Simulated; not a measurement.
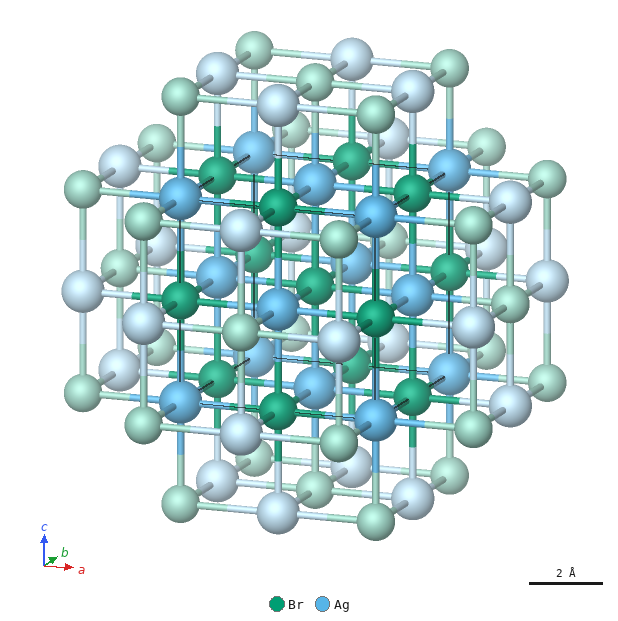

An orthographic ball-and-stick view of the structure, slightly off an axis. The edges of the drawn cell (a repeat of the simulation cell) are marked. Every bond is drawn to its end, so some atoms lie outside the box, in fainter colours.

AgBr, a = 5.786 Å, b = 5.786 Å, c = 5.785 Å, α = 90.00°, β = 90.00°, γ = 90.68°. Strictly the space group is Immm (No. 71, within 0.01 Å). It is a distorted form of a face-centred cubic structure, space group Fm-3m (No. 225) within 0.25 Å: rock salt (NaCl type). Provenance: a structure type filled with these elements by a generator (whether the compound takes this form wasn't checked). The cell was then strained or its atoms displaced on purpose. A calculation with the program used it as input.

This one geometry was computed with an electronic-structure code (DFT, plane waves, PAW) at three levels of theory: r2SCAN, PBE and HSE06. It was relaxed with r2SCAN and then strained.

How does the band gap change with the level of theory?

Answer. PBE: a gap of 0.67 eV, indirect; r2SCAN: a gap of 1.29 eV, indirect; HSE06: a gap of 2.02 eV, indirect.

Collect the results in a table.

Answer.
| level | cutoff (eV) | k-mesh of the run's cell | gap (eV) | pressure (GPa) |
| --- | --- | --- | --- | --- |
| r2SCAN | 500 | 8×8×8 | 1.29 | 0.0 |
| PBE | 420 | 8×8×8 | 0.67 | 1.2 |
| HSE06 | 420 | 6×6×6 | 2.02 | 0.9 |

Gaps are taken on the k-mesh, the band path or extra points of each run.

Wall times with 2 atoms in the input: PBE single point, 1.3 s; r2SCAN single point, 3.1 s; HSE06 single point, 33 s. They ran on 4 threads (processor not recorded). This isn't a like-for-like benchmark. The program was a development build.
